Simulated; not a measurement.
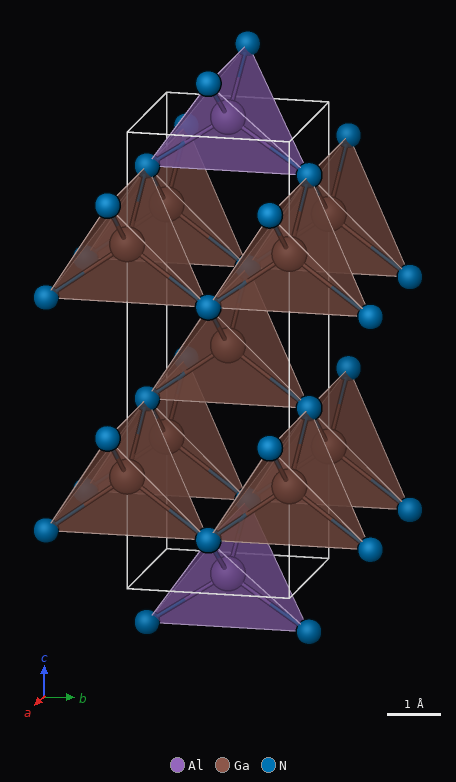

**Figure 1.** The starting structure (polyhedral view of the cell of the calculation, seen slightly off an axis; polyhedra are completed across the faces of the cell).

**Geometry relaxation, with input and output: AlGa3N4**

The run: geometry relaxation of AlGa3N4 (P-4m2, 8 atoms in the cell). Method and program: DFT PBE, scalar-relativistic, plane waves, PAW, no spin polarisation.

The structure was made by a generator, so it may or may not be a known phase.

### The program's output
```
Engine: dft, x86_64-unknown-linux-gnu
Pseudopotentials: kind: paw
Pseudopotential: Al, paw, valence charge 3, recommended cutoff 420 eV (normal), Al.paw
Pseudopotential: Ga, paw, valence charge 13, recommended cutoff 420 eV (normal), Ga.paw
Pseudopotential: N, paw, valence charge 5, recommended cutoff 420 eV (normal), N.paw
Functional definition: PBE
  parameter kappa = 0.804
  parameter beta = 0.06672455060314922
  exchange = pbe_x(kappa = kappa, mu = beta*pi^2/3)
  correlation = pbe_c(beta = beta)
Crystal: 8 atoms, lattice volume = 91.821 Å³
Basis set: ecut = 420 eV, 1815 PW (Γ), exchange–correlation on 48×48×128 points (8 copies of the dense FFT grid, shifted against one another)
Bands: 39, of which v1, the nominal top of the filled ones, is band 31 counted from 1 (30 counted from 0)
Symmetry: 8 space group operations
Space group: P-4m2 (ITA 115), of the structure as read, at distance tolerance 4.5e-5 Å
k-points: 45 of 256 (time reversal used)
Non-local potential: Al, projectors of the file, l = 0: 2, l = 1: 2, l = 2: 1
Non-local potential: Ga, projectors of the file, l = 0: 2, l = 1: 2, l = 2: 3, l = 3: 1
Non-local potential: N, projectors of the file, l = 0: 2, l = 1: 2, l = 2: 1
PAW form: soft (Blöchl's): semilocal exchange-correlation on the pseudo side does not see the compensation charge
PAW one-centre angular grid: Al, 110 points (default); XC on 64 Gauss nodes
PAW one-centre angular grid: Ga, 590 points (default); XC on 64 Gauss nodes
PAW one-centre angular grid: N, 110 points (default); XC on 64 Gauss nodes
Initial density: superposition of atomic densities (neutral atoms: chi_scale 0, normalization atom), corrected by the library's trained network
Initial wavefunctions: pseudopotential atomic-orbital guess
Functional: x = pbe(κ = 0.804, μ = 0.2195149727645171), c = pbe(β = 0.06672455060314922)
SCF iter   1: F=—  HF=-13427.916050 eV  |F-HF|=—  |Δ(HF+E_count)|=         —  Δρ=1.00e-3  dr2=2.30e-3  ethr=1.77e-3  ⟨swp⟩=6.7  Hψ=6924  notcnv=0  defer=2
preconditioner: auto → Resta (q_TF=auto, 2.555 Å⁻¹)  ε∞=4.6  [insulator: Δε(μ)=2.047 eV  Ē_g=15.998 eV  σ=0.020 eV  W_gap=1.00  n_scr=26 (ndim 8)  ℏωp=30.5 eV  f_vac=0.000  D(μ)=0.00/eV (n_scr^D=0)  ε∞_Penn≈4.6]
SCF iter   2: F=—  HF=-13427.916618 eV  |F-HF|=—  |Δ(HF+E_count)|=   5.68e-4  Δρ=5.73e-4  dr2=7.18e-4  ethr=3.72e-6  ⟨swp⟩=2.0  Hψ=3341  notcnv=0  defer=41
SCF iter   3: F=—  HF=-13427.916707 eV  |F-HF|=—  |Δ(HF+E_count)|=   8.94e-5  Δρ=2.63e-4  dr2=7.32e-5  ethr=1.16e-6  ⟨swp⟩=2.0  Hψ=2815  notcnv=0  defer=41
SCF iter   4: F=—  HF=-13427.916729 eV  |F-HF|=—  |Δ(HF+E_count)|=   2.18e-5  Δρ=9.08e-5  dr2=9.28e-6  ethr=1.18e-7  ⟨swp⟩=2.0  Hψ=2943  notcnv=0  defer=41
SCF iter   5: F=—  HF=-13427.916728 eV  |F-HF|=—  |Δ(HF+E_count)|=   9.05e-7  Δρ=2.78e-5  dr2=4.26e-7  ethr=1.50e-8  ⟨swp⟩=2.3  Hψ=2356  notcnv=0  defer=41
SCF iter   6: F=-13427.916729 eV  HF=-13427.916729 eV  |F-HF|=1.56e-8  |Δ(HF+E_count)|=   4.63e-7  Δρ=7.01e-6  dr2=4.13e-8  ethr=1.61e-10  ⟨swp⟩=11.8  Hψ=11495  notcnv=0
SCF 1 converged in 6 iterations: F = -13427.916729 eV  dr2 = 4.13e-8
  greatest PAW one-centre occupation: 0.995 electrons in one spin orbital (limit 2), on the Ga atom at site 1 (counted from 0), in its partial waves of l = 2
relax step   1: F+E_penalty+E_count = -13427.91672871 eV  Δ(F+E_penalty+E_count) = +0.000e0 eV  max|allowed force component| = 3.768e-3 eV/Å  Δτ_max = 0.0000 Å  P = +0.012 GPa  Ω = 91.821 Å³  (6 SCF iters, dr2 threshold 1.00e-7 eV, accepted)
Initial density: handed on by an earlier stage of this run
Initial wavefunctions: pseudopotential atomic-orbital guess (no wavefunctions were taken with the density)
iter 1 solved again at ethr=3.47e-8 eV; its pass at ethr=3.10e-3 eV (dr2=2.15e-5 eV) is discarded
SCF iter   1: F=—  HF=-13427.916669 eV  |F-HF|=—  |Δ(HF+E_count)|=         —  Δρ=7.32e-6  dr2=4.24e-8  ethr=3.47e-8  ⟨swp⟩=3.0  Hψ=12079  notcnv=0
preconditioner: auto → Resta (q_TF=auto, 2.555 Å⁻¹)  ε∞=4.6  [insulator: Δε(μ)=2.047 eV  Ē_g=15.999 eV  σ=0.020 eV  W_gap=1.00  n_scr=26 (ndim 8)  ℏωp=30.5 eV  f_vac=0.000  D(μ)=0.00/eV (n_scr^D=0)  ε∞_Penn≈4.6]
SCF iter   2: F=—  HF=-13427.916729 eV  |F-HF|=—  |Δ(HF+E_count)|=   6.01e-5  Δρ=4.23e-6  dr2=1.51e-8  ethr=6.84e-11  ⟨swp⟩=2.0  Hψ=3150  notcnv=0
SCF iter   3: F=—  HF=-13427.916729 eV  |F-HF|=—  |Δ(HF+E_count)|=   1.23e-8  Δρ=1.27e-6  dr2=9.53e-10  ethr=2.44e-11  ⟨swp⟩=2.8  Hψ=3219  notcnv=0
SCF iter   4: F=—  HF=-13427.916729 eV  |F-HF|=—  |Δ(HF+E_count)|=  7.28e-12  Δρ=5.22e-7  dr2=1.32e-10  ethr=1.54e-12  ⟨swp⟩=2.0  Hψ=3079  notcnv=0
iter 5 did not close the SCF: its close was put off for the readings that it lacked (scf_convergence_deferred on its scf_iter line)
SCF iter   5: F=-13427.916729 eV  HF=-13427.916729 eV  |F-HF|=2.91e-11  |Δ(HF+E_count)|=  7.82e-11  Δρ=2.49e-7  dr2=3.24e-11  ethr=1.00e-12  ⟨swp⟩=2.8  Hψ=2454  notcnv=0
SCF iter   6: F=-13427.916729 eV  HF=-13427.916729 eV  |F-HF|=1.82e-12  |Δ(HF+E_count)|=  3.82e-11  Δρ=4.27e-8  dr2=1.70e-12  ethr=1.00e-12  ⟨swp⟩=4.1  Hψ=7292  notcnv=0
SCF 2 converged in 6 iterations: F = -13427.916729 eV  dr2 = 1.70e-12
  greatest PAW one-centre occupation: 0.995 electrons in one spin orbital (limit 2), on the Ga atom at site 2 (counted from 0), in its partial waves of l = 2
relax step   2: F+E_penalty+E_count = -13427.91672872 eV  Δ(F+E_penalty+E_count) = -1.411e-8 eV  max|allowed force component| = 3.731e-3 eV/Å  Δτ_max = 0.0000 Å  P = +0.012 GPa  Ω = 91.821 Å³  stress off target by 2.85e-2 GPa  SCF on the basis re-selected at this cell (its energy is not comparable with the rows above)  (6 SCF iters)
```

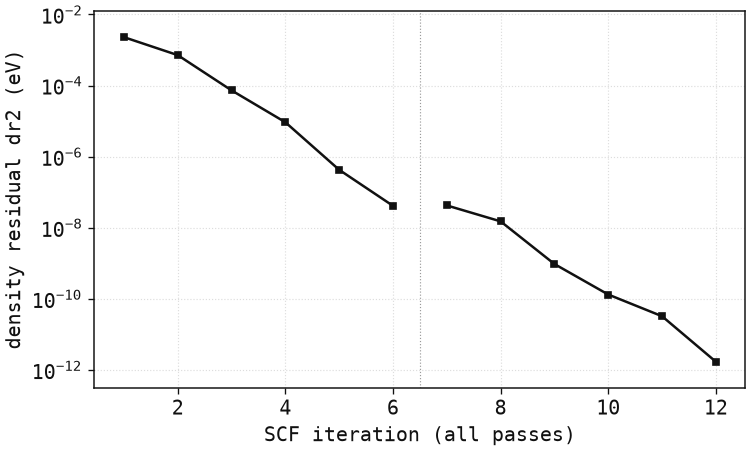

**Figure 2.** Convergence of the self-consistent field: density residual dr2 against the SCF iteration. The dotted lines part the SCF passes of the relaxation: geometry steps, rejected trials and re-solves on a re-selected basis. The passes take 6 and 6 iterations.

```
basis re-selected at this cell: Δ(F+E_penalty+E_count) = -1.411e-8 eV, ΔP = +0.000 GPa vs the last step (what re-selecting the basis moved, of the pressure what is left beyond the Pulay correction that the steps carried, after the strain that the cell walked since its last selection, with what the two solves' SCF thresholds leave and, on support functions, any second-order correction that the steps lacked; it is no measure of the basis error at this ecutwfc). This SCF's stress stands 2.85e-2 GPa from its target on what of the cell is left free (relax.cell.stress_tol is 5.00e-2 GPa) and its largest allowed force component is 3.73e-3 eV/Å (relax.f_tol is 1.00e-2 eV/Å): within both
SCF converged after 6 iterations
Free energy (F): -13427.916729 eV
Harris-Foulkes:  -13427.916729 eV  (|F-HF|=1.82e-12)
Internal energy: -13427.916729 eV  (E = F + TS)
E sigma→0 (E₀):  -13427.916729 eV
Fermi energy:    9.727668 eV
--- Per-component energies (eV) ---
  E_band       = -33.550016
  E_kinetic    = 896.446833
  E_local      = -6936.787737  (includes V_loc(G=0)·N_el)
  E_nonlocal   = 1477.972176
  E_hartree    = 3186.293846
  E_xc         = -486.779212
  E_vxc        = -508.454588  (∫ρ·V_xc dr)
  E_paw        = -6955.944314  (= ΣΔE_a)
  E_vpaw       = -1335.314709  (= ΣTr[D̂ρ^β])
  E_aug_tail   = 0.000329  (compensation charges beyond the density's cutoff)
  E_ewald      = -4609.118650
  E_smearing   = -0.000000  (= −TS)
  E_closure    = 0.000000  (closes the sum)
  Σ components = -13427.916729   (vs F -13427.916729, Δ=0.00e0)
--- Forces (eV/Å), atoms counted from 1 ---
  atom   1  Al     0.00000000     0.00000000     0.00000000
  atom   2  Ga     0.00000000     0.00000000    -0.00373091
  atom   3  Ga     0.00000000     0.00000000     0.00373091
  atom   4  Ga     0.00000000     0.00000000     0.00000000
  atom   5  N     -0.00000000     0.00000000     0.00116151
  atom   6  N     -0.00000000     0.00000000    -0.00116151
  atom   7  N     -0.00000000     0.00000000    -0.00010839
  atom   8  N      0.00000000     0.00000000     0.00010839
  max |Σ_I F_I| component: 2.66e-18 eV/Å
--- Stress (GPa, compression-positive) ---
        0.004123       0.000000      -0.000000
        0.000000       0.004123       0.000000
       -0.000000       0.000000       0.028509
  P = ⅓ Tr σ = 0.0123 GPa (0.123 kbar)
--- Band table (eV; the first three rows and the last of 45) ---
  k-point 0: bands = ["-6.8428", "-6.1776", "-6.1547", "-5.5330", "-4.5893", "-4.5893", "-4.5197", "-4.5195", "-4.5077", "-4.5077", "-4.3911", "-4.3911", "-4.3784", "-4.3472", "-4.3302", "-4.3161", "-4.2761", "-4.1316", "-2.8809", "2.9304", "5.0215", "5.7270", "6.2263", "6.2263", "7.1893", "7.1893", "7.4722", "7.4722", "8.6087", "8.7043", "8.7043", "10.7509", "12.1019", "13.5019", "13.5641", "15.5477", "16.1876", "16.9250", "19.2266"]
  k-point 1: bands = ["-6.7863", "-6.3825", "-6.0267", "-5.5277", "-4.5902", "-4.5902", "-4.5446", "-4.5192", "-4.5059", "-4.5059", "-4.4252", "-4.3920", "-4.3920", "-4.3565", "-4.3302", "-4.3162", "-4.2761", "-3.9145", "-3.0264", "3.1184", "4.4978", "6.2968", "6.2968", "6.3089", "6.8855", "6.8855", "7.8047", "7.8047", "8.1625", "8.6028", "8.6028", "11.2232", "12.2609", "13.0962", "13.3103", "15.6089", "16.1442", "17.3376", "19.0020"]
  k-point 2: bands = ["-6.6677", "-6.5646", "-5.9832", "-5.5226", "-4.5911", "-4.5911", "-4.5694", "-4.5187", "-4.5042", "-4.5042", "-4.4430", "-4.3928", "-4.3928", "-4.3571", "-4.3302", "-4.3162", "-4.2761", "-3.6486", "-3.2584", "3.4327", "4.0170", "6.4366", "6.4366", "6.6299", "6.6299", "6.9462", "7.5464", "8.0970", "8.0970", "8.4239", "8.4239", "11.8948", "12.3873", "12.7686", "12.7865", "15.6943", "16.0625", "18.1727", "18.2194"]
  k-point 44: bands = ["-5.9462", "-5.9462", "-5.4593", "-5.4593", "-4.5288", "-4.5201", "-4.5025", "-4.4195", "-4.4195", "-4.3591", "-4.3547", "-4.3441", "-4.3266", "-4.2912", "-4.2793", "-3.0240", "-3.0240", "-2.4875", "-2.4875", "2.8189", "3.0301", "3.0842", "3.8305", "5.5049", "5.6785", "5.6785", "5.7712", "5.8467", "5.8746", "5.8872", "5.8872", "13.0792", "13.0792", "13.3976", "13.3976", "15.7952", "16.0725", "16.1102", "18.1328"]
--- Relaxed structure (1 steps of the walk, 1 accepted, 1 SCFs on fresh bases) ---
  F+E_penalty+E_count = -13427.91672872 eV   max|allowed force component| = 3.731e-3 eV/Å   (the final SCF, on the basis selected at the relaxed cell)
  cell:  # Å, volume = 91.8212 Å³
    - [3.1929258782, 0.0, 0.0]
    - [0.0, 3.1929258782, 0.0]
    - [0.0, 0.0, 9.0066911826]
  atoms:
    - { symbol: Al, position: [0.5, 0.5, 0.0] }
    - { symbol: Ga, position: [0.0, 0.0, 0.7545476341000001] }
    - { symbol: Ga, position: [0.0, 0.0, 0.2454523659] }
    - { symbol: Ga, position: [0.5, 0.5, 0.5] }
    - { symbol: N, position: [0.5, 0.0, 0.8830153804000002] }
    - { symbol: N, position: [0.0, 0.5, 0.11698461959999999] }
    - { symbol: N, position: [0.5, 0.0, 0.3728708887] }
    - { symbol: N, position: [0.0, 0.5, 0.6271291113] }
```

### Trajectory as extended XYZ (Å, eV, eV/Å), 2 frames, from step=1 to step=2
```
8
Lattice="3.1929 0.0000 0.0000 0.0000 3.1929 0.0000 0.0000 0.0000 9.0067" Properties=species:S:1:pos:R:3:forces:R:3 step=1 energy=-13427.91673 pressure_GPa=0.01
Al    1.5965    1.5965    0.0000    0.0000   0.0000   0.0000
Ga    0.0000    0.0000    6.7960    0.0000   0.0000  -0.0038
Ga    0.0000    0.0000    2.2107    0.0000   0.0000   0.0038
Ga    1.5965    1.5965    4.5033    0.0000   0.0000   0.0000
N     1.5965    0.0000    7.9530    0.0000   0.0000   0.0013
N     0.0000    1.5965    1.0536    0.0000   0.0000  -0.0013
N     1.5965    0.0000    3.3583    0.0000   0.0000  -0.0001
N     0.0000    1.5965    5.6484    0.0000   0.0000   0.0001
8
Lattice="3.1929 0.0000 0.0000 0.0000 3.1929 0.0000 0.0000 0.0000 9.0067" Properties=species:S:1:pos:R:3:forces:R:3 step=2 energy=-13427.91673 pressure_GPa=0.01
Al    1.5965    1.5965    0.0000    0.0000   0.0000   0.0000
Ga    0.0000    0.0000    6.7960    0.0000   0.0000  -0.0037
Ga    0.0000    0.0000    2.2107    0.0000   0.0000   0.0037
Ga    1.5965    1.5965    4.5033    0.0000   0.0000   0.0000
N     1.5965    0.0000    7.9530    0.0000   0.0000   0.0012
N     0.0000    1.5965    1.0536    0.0000   0.0000  -0.0012
N     1.5965    0.0000    3.3583    0.0000   0.0000  -0.0001
N     0.0000    1.5965    5.6484    0.0000   0.0000   0.0001
```

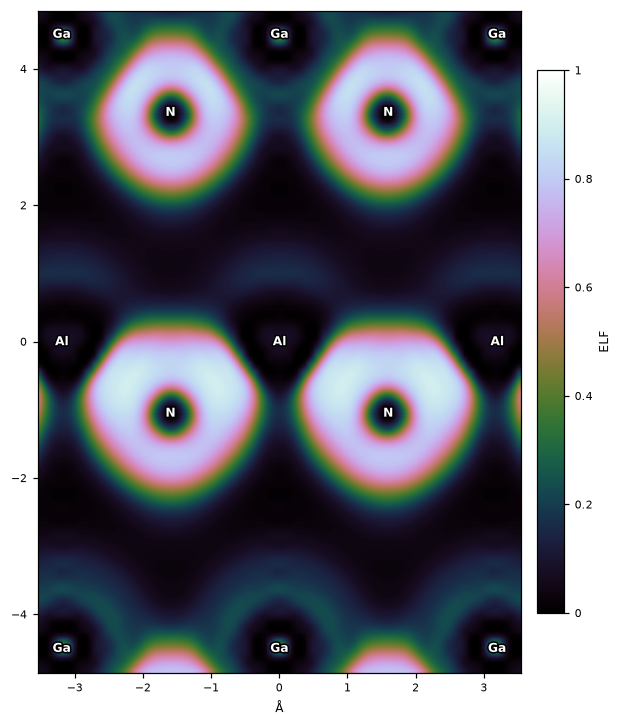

**Figure 3.** ELF on the (100) plane of the conventional cell. The section cuts through Al, Ga and N sites. Al–N (1.91 Å): the ELF peaks at about 0.90 between the atoms (a polar covalent bond). Ga–N (1.96 Å): the ELF is about 0.45 at the midpoint. In a PAW calculation such maps are meaningful between the atoms, not at the nuclei.

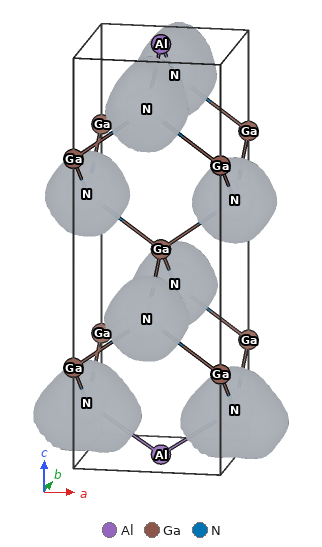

**Figure 4.** Isosurface of the electron localisation function at 0.7 (grey), seen slightly off an axis. Core shells and regions of very low density are left out. Sticks mark near contacts. The outline is the cell set on symmetry axes. Along the contacts the grid gives the following. Ga–N (1.96 Å): the ELF is about 0.45 at the midpoint.

The run was set up as follows.

### Input
```yaml
crystal:
  lattice:
    - [3.1929258782, 0.0, 0.0]
    - [0.0, 3.1929258782, 0.0]
    - [0.0, 0.0, 9.0066911826]
  atoms:
    - { symbol: Al, position: [0.5, 0.5, 0.0] }
    - { symbol: Ga, position: [0.0, 0.0, 0.7545476341] }
    - { symbol: Ga, position: [0.0, 0.0, 0.2454523659] }
    - { symbol: Ga, position: [0.5, 0.5, 0.5] }
    - { symbol: "N", position: [0.5, 0.0, 0.8830153804] }
    - { symbol: "N", position: [0.0, 0.5, 0.1169846196] }
    - { symbol: "N", position: [0.5, 0.0, 0.3728708887] }
    - { symbol: "N", position: [0.0, 0.5, 0.6271291113] }
basis:
  ecutwfc: 420
kpoints:
  mp_grid: { grid: [8, 8, 4] }
hamiltonian:
  xc: pbe
scf:
  occupations: { method: gaussian, width: 0.02 }
output:
  forces: true
  stress: true
  eigenvalues: true
  write_density: true
  write_potential: true
  elf: true
  volumetric_format: npy
relax:
  adjacent_minimum: "off"
  f_tol: 0.01
  max_steps: 80
  cell: { stress_tol: 0.05 }
```

Launched with:
```bash
dft run input.yaml --threads 1 --pin off --max-ram 2560MiB --backend cpu --events-out ev --progress --plain --runs-dir out
```

### Results in brief

```json
{"quantity": "outcome", "value": "converged"}
{"quantity": "space group (tolerance 0.01 Å)", "value": "P-4m2 (115)"}
{"quantity": "electrons treated", "value": "62"}
{"quantity": "free energy", "value": "−13427.9167 eV"}
{"quantity": "Fermi energy", "value": "9.728 eV"}
{"quantity": "gap on the k-point mesh", "value": "2.05 eV"}
{"quantity": "pressure", "value": "0.01 GPa"}
{"quantity": "final volume", "value": "91.82 Å³"}
{"quantity": "largest force (length of the vector) at the end", "value": "0.004 eV/Å"}
{"quantity": "final cell", "value": "a = 3.193 Å, b = 3.193 Å, c = 9.007 Å, α = 90.00°, β = 90.00°, γ = 90.00°"}
{"quantity": "hardware", "value": "1 thread of AMD EPYC (Zen 5), 24 GiB of memory available, shared host"}
{"quantity": "wall time", "value": "10 s"}
{"quantity": "peak memory", "value": "0.48 GiB"}
```
